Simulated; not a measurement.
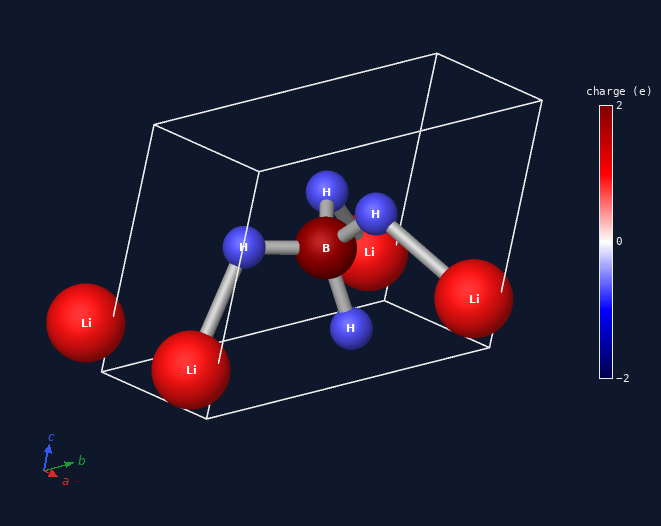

The figure gives a ball-and-stick picture of the atoms, viewed slightly off an axis. The parallelepiped is the cell (the run's own, in a reduced setting). The atoms of this LiBH₄ cell are coloured by their Bader charge.

The calculation used DFT r2SCAN, scalar-relativistic, plane waves, PAW, with a kinetic-energy cutoff of 500 eV, k-points about 0.30 Å⁻¹ apart, Gaussian smearing of 0.02 eV, no spin polarisation.

Question: Which atoms are positive and which negative?

Answer: Most positive: B; most negative: H. Charges: about Li +0.9 e; B +1.8 e; H -0.7 e.

Its origin is a structure type filled with these elements by a generator (whether the compound takes this form wasn't checked). Earlier steps of the study may have refined or changed the cell and positions. A calculation with the program used it as input.

Time and hardware: the r2SCAN single point behind this (6 atoms in its input) took 19 s on 4 threads of Arm Neoverse V2, with a peak memory of 0.45 GiB. The host was shared with other jobs. The program was a development build.
